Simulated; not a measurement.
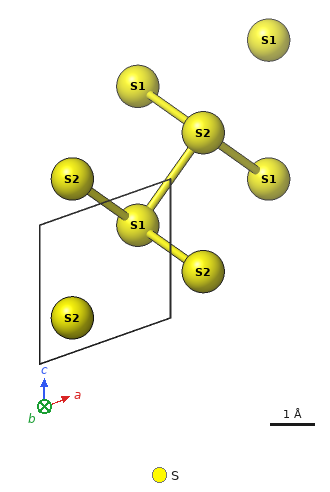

*The structure as given in the input (ball-and-stick view of the reduced cell, repeated 2 × 1 × 2, along the b axis; atoms are numbered from 1 in the order of the input).*

Band-structure calculation, with input and output: S

S (2 atoms in the cell), computed with DFT, PBE, PAW with the program's default frozen-core files, scalar-relativistic, no spin polarisation.

It belongs to a series of runs on one base structure; here: volume scaled by 1, PAW files. Figures and captions count atoms from 1; the log counts them from 0 in places.

## What the program printed
```
Warning: the atoms were moved onto the symmetric positions of the space group found under crystal.symmetry.tolerance 1.0e-5 (fractional; no operation is sought that the atoms, as they stand in a round, miss by more than twice it, and no atom is moved by as much as it), and the run uses the moved positions. Before a round's move an operation carried an atom to 3.01e-5 Å from where it should land, the largest such distance. Atom 0 (counting from 0) moved farthest, by 1.51e-5 Å; the longest move in fractions of the cell, of whichever atom, is 0.29 of the tolerance, in 1 round. To run the atoms as typed, lower crystal.symmetry.tolerance until the operations that they miss are no longer found, or set crystal.symmetry.detect: false (a key that needs symmetry detection or time reversal refuses this as the deck is read). The positions used, in the order of the run's atom list: position: [0.24999999999999997, 0.24999999999999997, 0.24999999999999997]; position: [-0.24999999999999997, -0.24999999999999997, -0.24999999999999997]; The lattice was moved too: crystal.lattice keeps the space group found at crystal.symmetry.tolerance 1.0e-5 only nearly: the operation that it misses by the most changes a squared length by the fraction 5.18e-12. The run uses the lattice that is a stretch of the typed one, with no rotation, onto the one that keeps every operation to a double's rounding (on a very oblique basis the stretch itself rounds by more); the deck's lattice vector that moved farthest moved by 3.15e-12 Å. To run the lattice as typed, set crystal.symmetry.detect: false, as for the atoms. crystal.lattice made exact, in Å and degrees: [[1.8247109690972738, -1.0534973692015739, 2.9829787284], [0.0, 2.106994738403148, 2.9829787284], [-1.8247109690972738, -1.0534973692015739, 2.9829787284]]. Pasted over the deck's crystal.lattice, beside positions in fractional coordinates, it runs the same cell (given as lengths and angles, that cell in the form's own orientation, a rigid turn of the misfit's size from the one run here, for which a checkpoint.post_process_only pass over this run's state can be refused: where this run relaxes nothing, give such a pass this deck's own crystal.lattice, as typed; behind a relaxation, as crystal.lattice, the state's own cell, identity.cell in its checkpoint.json), and a matrix so pasted ends this notice, except on a very skew basis of the lattice, where the rounding of the pasted numbers themselves can read as a misfit: the cell is then moved again, and that move is told again. The lattice as run is in this notice's lattice.as_run_ang field (Run.prep()["deck_notices"] in Python, the deck_notice line of an events file, deck_notices of dft run --dry-run=json, or deck_notices in record.json in the deck's checkpoint.write directory).
Engine: dft, x86_64-unknown-linux-gnu
Pseudopotentials: kind: paw
Pseudopotential: S, paw, valence charge 6, recommended cutoff 420 eV (normal), S.paw
Functional definition: PBE
  parameter kappa = 0.804
  parameter beta = 0.06672455060314922
  exchange = pbe_x(kappa = kappa, mu = beta*pi^2/3)
  correlation = pbe_c(beta = beta)
Crystal: 2 atoms, lattice volume = 34.406 Å³
Basis set: ecut = 420 eV, 645 PW (Γ), exchange–correlation on 50×50×50 points (8 copies of the dense FFT grid, shifted against one another)
Bands: 10, of which v1, the nominal top of the filled ones, is band 6 counted from 1 (5 counted from 0)
Symmetry: 24 space group operations
Space group: R-3m (ITA 166), of the structure as read, at distance tolerance 3.3e-5 Å
k-points: 231 of 2197
Non-local potential: S, projectors of the file, l = 0: 2, l = 1: 2, l = 2: 2
PAW form: soft (Blöchl's): semilocal exchange-correlation on the pseudo side does not see the compensation charge
PAW one-centre angular grid: S, 110 points (default); XC on 64 Gauss nodes
Initial density: superposition of atomic densities (neutral atoms: chi_scale 0, normalization atom), corrected by the library's trained network
Initial wavefunctions: pseudopotential atomic-orbital guess
Functional: x = pbe(κ = 0.804, μ = 0.2195149727645171), c = pbe(β = 0.06672455060314922)
SCF iter   1: F=—  HF=-1802.929588 eV  |F-HF|=—  |Δ(HF+E_count)|=         —  Δρ=1.45e-3  dr2=2.65e-4  ethr=1.77e-3  ⟨swp⟩=6.0  Hψ=16016  notcnv=0
preconditioner: auto → none  [metal: Δε(μ)=0.034 eV  Ē_g=11.524 eV  σ=0.050 eV  W_gap=0.17  n_scr=8 (ndim 8)  ℏωp=21.9 eV  f_vac=0.000  D(μ)=0.77/eV (n_scr^D=0)  sad-step TF]
SCF iter   2: F=—  HF=-1802.929490 eV  |F-HF|=—  |Δ(HF+E_count)|=   9.77e-5  Δρ=8.77e-4  dr2=9.47e-5  ethr=2.21e-6  ⟨swp⟩=2.1  Hψ=5533  notcnv=0
SCF iter   3: F=—  HF=-1802.929724 eV  |F-HF|=—  |Δ(HF+E_count)|=   2.34e-4  Δρ=1.69e-4  dr2=1.19e-5  ethr=7.89e-7  ⟨swp⟩=2.1  Hψ=3752  notcnv=0
SCF iter   4: F=—  HF=-1802.929720 eV  |F-HF|=—  |Δ(HF+E_count)|=   4.01e-6  Δρ=8.11e-5  dr2=2.38e-6  ethr=9.92e-8  ⟨swp⟩=2.0  Hψ=3675  notcnv=0
SCF iter   5: F=—  HF=-1802.929720 eV  |F-HF|=—  |Δ(HF+E_count)|=   2.68e-7  Δρ=3.51e-5  dr2=4.74e-7  ethr=1.99e-8  ⟨swp⟩=2.0  Hψ=3689  notcnv=0
SCF iter   6: F=-1802.929719 eV  HF=-1802.929719 eV  |F-HF|=3.24e-8  |Δ(HF+E_count)|=   1.86e-7  Δρ=1.17e-5  dr2=5.29e-8  ethr=8.33e-10  ⟨swp⟩=8.5  Hψ=14349  notcnv=0
SCF 1 converged in 6 iterations: F = -1802.929719 eV  dr2 = 5.29e-8
  greatest PAW one-centre occupation: 0.891 electrons in one spin orbital (limit 2), on the S atom at site 1 (counted from 0), in its partial waves of l = 0
```

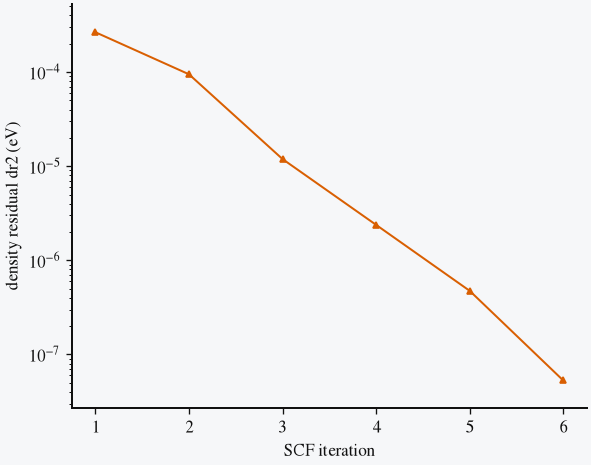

*Convergence of the self-consistent field: density residual dr2 against the SCF iteration.*

The residual falls at every step.

```
NSCF: frozen V_eff on 65 k-points
SCF converged after 6 iterations
Free energy (F): -1802.929719 eV
Harris-Foulkes:  -1802.929719 eV  (|F-HF|=3.24e-8)
Internal energy: -1802.923248 eV  (E = F + TS)
E sigma→0 (E₀):  -1802.926484 eV
Entropy (-TS):   -0.006472 eV (-3.236 meV/atom)
Fermi energy:    8.399617 eV
--- Per-component energies (eV) ---
  E_band       = 17.169810
  E_kinetic    = 208.274135
  E_local      = -148.100324  (includes V_loc(G=0)·N_el)
  E_nonlocal   = 59.046413
  E_hartree    = 40.048668
  E_xc         = -192.222022
  E_vxc        = -172.369227  (∫ρ·V_xc dr)
  E_paw        = -1200.208887  (= ΣΔE_a)
  E_vpaw       = -9.781023  (= ΣTr[D̂ρ^β])
  E_aug_tail   = 0.000004  (compensation charges beyond the density's cutoff)
  E_ewald      = -569.761233
  E_smearing   = -0.006472  (= −TS)
  E_closure    = -0.000000  (closes the sum)
  Σ components = -1802.929719   (vs F -1802.929719, Δ=0.00e0)
--- Forces (eV/Å), atoms counted from 1 ---
  atom   1  S      0.00000000     0.00000000     0.00000000
  atom   2  S      0.00000000     0.00000000     0.00000000
  max |Σ_I F_I| component: 0.00e0 eV/Å
--- Stress (GPa, compression-positive) ---
       -0.002430       0.000000       0.000000
        0.000000      -0.002430       0.000000
        0.000000       0.000000      -0.045202
  P = ⅓ Tr σ = -0.0167 GPa (-0.167 kbar)
--- Band table (eV; the first three rows and the last of 231) ---
  k-point 0: bands = ["-8.5586", "-0.1868", "4.6105", "4.6235", "4.6235", "9.8704", "9.8704", "9.8768", "14.0864", "14.1025"]
  k-point 1: bands = ["-8.4804", "-0.4351", "4.6261", "4.6375", "4.7415", "9.5876", "9.5924", "9.6953", "14.1256", "14.2476"]
  k-point 2: bands = ["-8.2468", "-1.0887", "4.6754", "4.6861", "5.0246", "8.9184", "8.9214", "9.2369", "14.2796", "14.7186"]
  k-point 230: bands = ["-5.5351", "-5.2456", "4.4499", "5.1654", "5.5841", "6.5025", "7.1743", "7.8428", "17.6983", "17.8060"]
--- Löwdin populations: 2 sites ---
  site symbol       q [e]
     0      S      5.9424
     1      S      5.9424
  spilling = 0.009603 (of n_electrons = 12.000000)
```

## File dos.tsv
```
# E-E_F[eV]	g_bin_mean(E)[states/eV]	N(E)
# format = dft-dos/2
# fermi_ev = 8.399617
# fermi_mp_grid = 13 13 13
# fermi_mp_shift = 0 0 0
# tetrahedron_fermi_ev = 8.387044
# g_bin_mean(E): the states in a bin one row spacing wide, centred on E, divided by that spacing. States that the method places at a single energy (under output.dos.method: tetrahedron, those of a tetrahedron whose four corners have one energy) are counted whole in the row whose bin holds that energy (on the edge of two bins, in the lower row). The sum of g_bin_mean over a run of rows, times the row spacing, is the number of states from half a spacing under the first of them to half a spacing over the last (a plain sum, not the trapezoid rule).
-14.000000	1.093469e0	1.487584e0
-13.800000	1.051454e0	1.692712e0
-13.600000	7.021909e-1	1.878124e0
-13.400000	6.950519e-1	2.011411e0
-13.200000	9.375236e-1	2.142653e0
-13.000000	9.698969e-1	2.372631e0
-12.800000	8.045162e-1	2.543934e0
-12.600000	7.811600e-1	2.701486e0
-12.400000	7.476931e-1	2.855413e0
-12.200000	7.106355e-1	3.000631e0
-12.000000	6.992566e-1	3.140983e0
-11.800000	6.555536e-1	3.277930e0
-11.600000	6.313606e-1	3.405862e0
-11.400000	4.991105e-1	3.520997e0
-11.200000	3.908249e-1	3.610119e0
-11.000000	3.244143e-1	3.679784e0
-10.800000	2.820901e-1	3.740475e0
-10.600000	2.341125e-1	3.792254e0
-10.400000	1.964041e-1	3.834700e0
-10.200000	1.705901e-1	3.871393e0
-10.000000	1.429010e-1	3.902805e0
-9.800000	1.165339e-1	3.928572e0
-9.600000	9.692098e-2	3.949852e0
-9.400000	7.828666e-2	3.967374e0
-9.200000	5.949828e-2	3.981151e0
-9.000000	4.153284e-2	3.991215e0
-8.800000	2.390455e-2	3.998143e0
-8.600000	1.396544e-3	4.000000e0
-8.400000	0.000000e0	4.000000e0
-8.200000	0.000000e0	4.000000e0
-8.000000	2.969552e-2	4.000000e0
-7.800000	2.070646e-1	4.021791e0
-7.600000	3.173932e-1	4.076361e0
-7.400000	4.237242e-1	4.151891e0
-7.200000	5.045209e-1	4.242592e0
-7.000000	6.290624e-1	4.360300e0
-6.800000	6.150429e-1	4.482133e0
-6.600000	7.252247e-1	4.614827e0
-6.400000	8.273702e-1	4.770605e0
-6.200000	9.238791e-1	4.945635e0
-6.000000	1.056376e0	5.142033e0
-5.800000	1.272311e0	5.371489e0
-5.600000	1.444536e0	5.652227e0
-5.400000	1.414829e0	5.934685e0
-5.200000	1.417933e0	6.221520e0
-5.000000	1.382078e0	6.499851e0
-4.800000	1.391517e0	6.776914e0
-4.600000	1.380871e0	7.055188e0
-4.400000	1.372108e0	7.331614e0
-4.200000	1.347940e0	7.601910e0
-4.000000	1.368662e0	7.874820e0
-3.800000	1.358061e0	8.148242e0
-3.600000	1.227490e0	8.407252e0
-3.400000	1.169625e0	8.645293e0
-3.200000	1.152166e0	8.876886e0
-3.000000	1.207533e0	9.108968e0
-2.800000	1.367512e0	9.367532e0
-2.600000	1.371118e0	9.648224e0
-2.400000	9.516834e-1	9.892582e0
-2.200000	1.881040e-1	9.998966e0
-2.000000	2.759146e-1	1.002461e1
-1.800000	7.275084e-1	1.012560e1
-1.600000	1.188761e0	1.031909e1
-1.400000	1.369980e0	1.058933e1
-1.200000	1.120738e0	1.083862e1
-1.000000	1.004673e0	1.104742e1
-0.800000	9.754019e-1	1.124448e1
-0.600000	9.604588e-1	1.143812e1
-0.400000	9.545839e-1	1.162922e1
-0.200000	9.570917e-1	1.182031e1
0.000000	9.607201e-1	1.201208e1
0.200000	9.672775e-1	1.220476e1
0.400000	9.821991e-1	1.239932e1
0.600000	1.009068e0	1.259840e1
0.800000	1.035445e0	1.280279e1
1.000000	1.073927e0	1.301326e1
1.200000	1.130779e0	1.323325e1
1.400000	1.254118e0	1.346877e1
1.600000	1.286942e0	1.372931e1
1.800000	1.297436e0	1.398706e1
2.000000	1.262627e0	1.423880e1
2.200000	1.228255e0	1.449518e1
2.400000	1.193496e0	1.473154e1
2.600000	1.203350e0	1.497259e1
2.800000	1.237362e0	1.522025e1
3.000000	1.131734e0	1.546836e1
3.200000	8.325375e-1	1.565442e1
3.400000	8.064584e-1	1.581597e1
3.600000	6.952346e-1	1.596449e1
3.800000	5.370721e-1	1.610384e1
4.000000	4.633067e-1	1.618124e1
4.200000	4.647542e-1	1.628548e1
4.400000	3.871972e-1	1.636477e1
4.600000	4.121471e-1	1.644551e1
4.800000	4.268418e-1	1.652885e1
5.000000	4.538340e-1	1.661683e1
5.200000	5.003863e-1	1.671110e1
5.400000	5.862730e-1	1.681958e1
5.600000	6.673642e-1	1.694516e1
5.800000	6.161247e-1	1.707584e1
6.000000	6.263257e-1	1.720097e1
6.200000	6.236990e-1	1.732428e1
6.400000	5.982374e-1	1.744727e1
6.600000	5.415682e-1	1.756232e1
6.800000	5.146162e-1	1.766679e1
7.000000	5.108336e-1	1.776798e1
7.200000	5.972486e-1	1.787927e1
7.400000	6.075168e-1	1.800735e1
7.600000	5.574410e-1	1.811543e1
7.800000	6.183481e-1	1.823410e1
8.000000	6.086704e-1	1.835722e1
```

## File populations.tsv
```
# site	symbol	l	j	q
# orbitals = lowdin
# n_electrons = 12.000000
# spilling = 0.009603
0	S	0_3S	-	1.937921
0	S	1_3P	-	4.004459
1	S	0_3S	-	1.937921
1	S	1_3P	-	4.004459
```

## File rho_z.tsv
```
# z_ang	rho[e/angstrom^3]
# format = dft-planar-average/11
# lattice	1.824710969	-1.053497369	2.982978728
# lattice	0.000000000	2.106994738	2.982978728
# lattice	-1.824710969	-1.053497369	2.982978728
# sites	2
# site	16	0.000000000	0.000000000	2.237234046
# site	16	0.000000000	-0.000000000	-2.237234046
0.000000	3.465027e-1
0.146083	3.488835e-1
0.292165	3.535109e-1
0.438248	3.551926e-1
0.584331	3.510791e-1
0.730413	3.436899e-1
0.876496	3.388757e-1
1.022579	3.406075e-1
1.168661	3.474495e-1
1.314744	3.538305e-1
1.460827	3.550102e-1
1.606909	3.512342e-1
1.752992	3.471424e-1
1.899075	3.471424e-1
2.045157	3.512342e-1
2.191240	3.550102e-1
2.337322	3.538305e-1
2.483405	3.474495e-1
2.629488	3.406075e-1
2.775570	3.388757e-1
2.921653	3.436899e-1
3.067736	3.510791e-1
3.213818	3.551926e-1
3.359901	3.535109e-1
3.505984	3.488835e-1
```

## File v_z.tsv
```
# z_ang	v_es[eV]	v_tot[eV]
# format = dft-planar-average/11
# xc	pbe
# density_cutoff_ev	1680
# datasets	S=:simpson_from_first_knot:soft
# lattice	1.824710969	-1.053497369	2.982978728
# lattice	0.000000000	2.106994738	2.982978728
# lattice	-1.824710969	-1.053497369	2.982978728
# sites	2
# site	16	0.000000000	0.000000000	2.237234046
# site	16	0.000000000	-0.000000000	-2.237234046
0.000000	5.561767e0	-5.040699e0
0.146083	5.208907e0	-5.376869e0
0.292165	4.390758e0	-6.187493e0
0.438248	3.583710e0	-7.064354e0
0.584331	3.038415e0	-7.752581e0
0.730413	2.746768e0	-8.182703e0
0.876496	2.636491e0	-8.360577e0
1.022579	2.672476e0	-8.301727e0
1.168661	2.865539e0	-8.000585e0
1.314744	3.275483e0	-7.438939e0
1.460827	3.961699e0	-6.639658e0
1.606909	4.827593e0	-5.748266e0
1.752992	5.469347e0	-5.128135e0
1.899075	5.469347e0	-5.128135e0
2.045157	4.827593e0	-5.748266e0
2.191240	3.961699e0	-6.639658e0
2.337322	3.275483e0	-7.438939e0
2.483405	2.865539e0	-8.000585e0
2.629488	2.672476e0	-8.301727e0
2.775570	2.636491e0	-8.360577e0
2.921653	2.746768e0	-8.182703e0
3.067736	3.038415e0	-7.752581e0
3.213818	3.583710e0	-7.064354e0
3.359901	4.390758e0	-6.187493e0
3.505984	5.208907e0	-5.376869e0
```

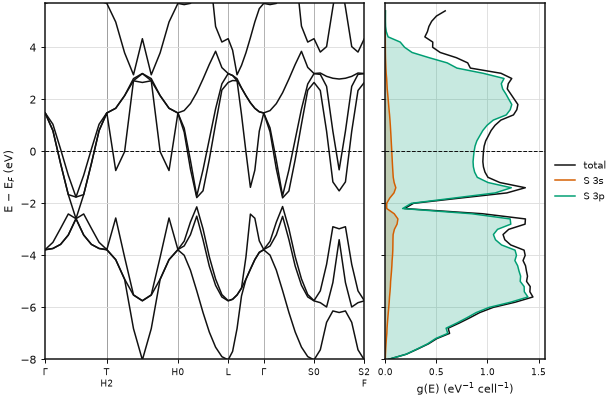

*Band structure along Γ–T–H2–H0–L–Γ–S0–S2–F and density of states (projected on Löwdin-orthogonalised atomic shells), with energies from the Fermi level.*

Bands cross the Fermi level: a metal at this level of theory.

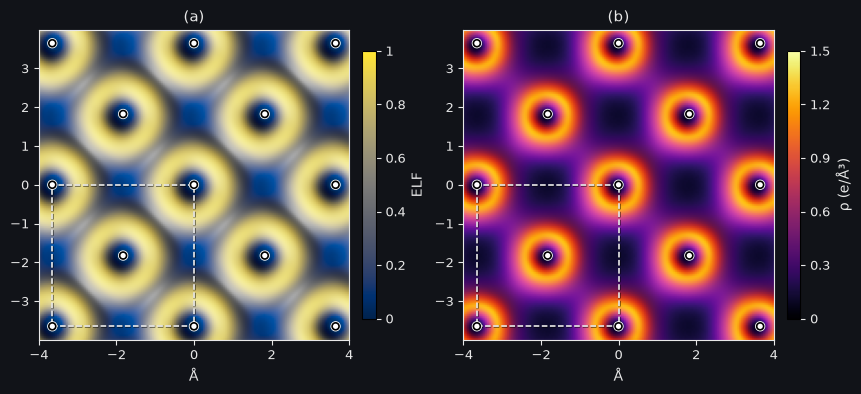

*(a) ELF; (b) valence charge density (pseudo) on the (110) plane of the calculation cell. Circles mark the nuclei in the plane (S).*

S–S (2.58 Å): ρ at the midpoint is about 0.39 e/Å³; the ELF peaks at about 0.85 between the atoms. Away from the nuclei the density in this plane falls to 0.09 e/Å³ at its lowest. The plotted fields are those of the smooth pseudo-waves, so they aren't physical inside the PAW spheres.

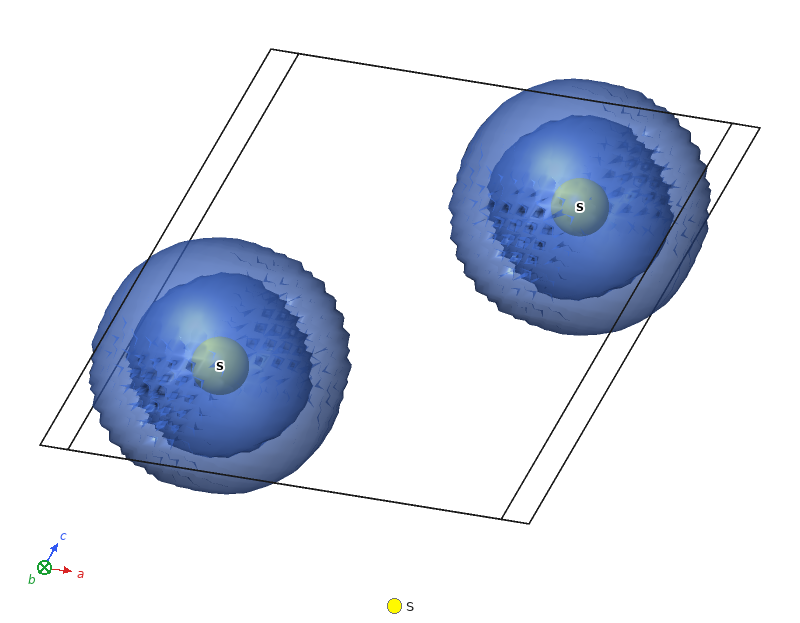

*Isosurface of the ELF at 0.8 (blue), seen at an oblique angle. Core shells and regions of very low density are left out. Sticks mark near contacts. The outline is the calculation cell.*

Along the contacts the grid gives the following. S–S (2.58 Å): the ELF peaks at about 0.85 between the atoms.

The run was set up as follows.

## The input
```yaml
crystal:
  lattice:
    - [1.8247109691, -1.0534973692, 2.9829787284]
    - [0.0, 2.1069947384, 2.9829787284]
    - [-1.8247109691, -1.0534973692, 2.9829787284]
  atoms:
    - { symbol: S, position: [0.2499983179, 0.2499983179, 0.2499983179] }
    - { symbol: S, position: [-0.2499983179, -0.2499983179, -0.2499983179] }
kpoints:
  mp_grid: { grid: [13, 13, 13] }
  band_path:
    path:
      - [0.0, 0.0, 0.0]
      - [1.0, 1.0, 1.0]
      - [1.0007233119, 1.0, 0.9992766881]
      - [0.9992766881, 0.0007233119, 0.0]
      - [0.5, 0.5, 0.0]
      - [0.0, 0.0, 0.0]
      - [0.4996383441, 0.0, -0.4996383441]
      - [1.0, 0.5003616559, 0.4996383441]
      - [1.0, 0.5, 0.5]
    npoints: 8
scf:
  occupations: { method: fermi_dirac, width: 0.05 }
hamiltonian:
  xc: pbe
  pseudopotentials: { kind: paw }
output:
  forces: true
  stress: true
  eigenvalues: true
  populations: true
  dos: { projected: true, de: 0.2, e_range: [-14, 8] }
  write_density: true
  write_potential: true
  elf: true
  volumetric_format: npy
```

Command:
```bash
dft run input.yaml --threads 1 --pin off --max-ram 2048MiB --backend cpu --events-out ev --progress --plain --runs-dir out
```

## Key numbers

- outcome: converged
- space group (tolerance 0.01 Å): Pm-3m (221)
- electrons treated: 12
- free energy: −1802.9297 eV
- Fermi energy: 8.400 eV
- pressure: −0.02 GPa
- electronic character: metal
- largest force (length of the vector): under 0.001 eV/Å
- hardware: 1 thread of Intel Xeon (Sapphire Rapids), 32 GiB of memory available, shared host
- wall time: 4.4 s
- peak memory: 0.4 GiB

## Remarks

Warnings of the run: the structure was made exactly symmetric.
